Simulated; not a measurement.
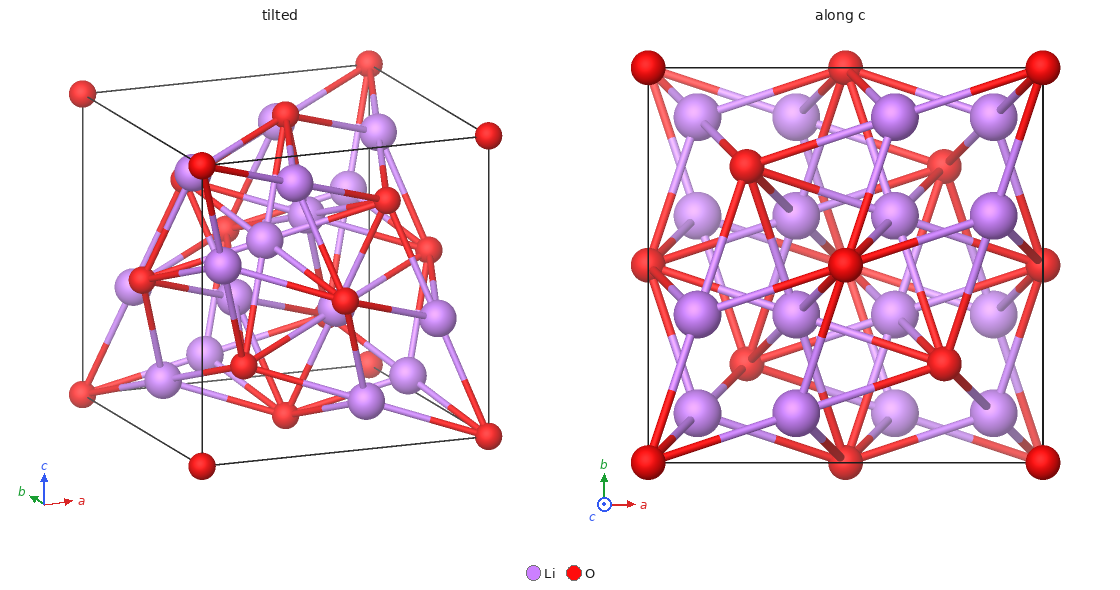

An orthographic ball-and-stick view of the structure, slightly off an axis and along the c axis. Thin lines show the conventional unit cell, with boundary atoms drawn in all their periodic places. Cell: a = 6.03 Å, b = 6.03 Å, c = 6.03 Å, α = 90.00°, β = 90.00°, γ = 90.00°.

The cell started as a structure type filled with these elements by a generator (whether the compound takes this form wasn't checked). Earlier steps of the study may have refined or changed the cell and positions. It was run through an electronic-structure code as a DFT input.

Q: What structure is drawn here?

A: The solid is Li2O. Space group: Fd-3m (No. 227). Lattice: face-centred cubic. Prototype: cubic Laves phase (C15, MgCu₂ type). Cell content 16 Li, 8 O; Z = 8.

Run with DFT PBE, scalar-relativistic, plane waves, PAW and these settings: 420 eV cutoff, k-points about 0.18 Å⁻¹ apart, Gaussian smearing of 0.02 eV, no spin polarisation.

Q: Predict the gap.

A: A semiconductor at this level, with a gap of 0.44 eV, indirect.

Q: List the Bader charges.

A: Li +0.79 e; O -1.54 e.

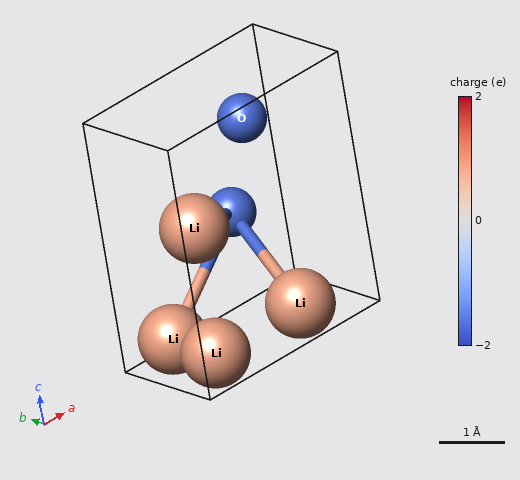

The atoms coloured by those charges. The run's cell of 6 atoms is drawn, so axes and origin can differ from the first picture.

Q: Are forces and stress small enough to call this relaxed?

A: Yes. All forces vanish to within 0.01 eV/Å. The pressure is 0.0 GPa, close to zero.

The PBE single point behind this (6 atoms in its input) took 95 s of wall time on one thread of Arm Neoverse N1, with a peak memory of 0.37 GiB. The command was `dft run input.yaml --threads 1 --pin off --max-ram 2048MiB --backend cpu --events-out ev --progress --plain --runs-dir out`. The host was shared, and the program was a development build.
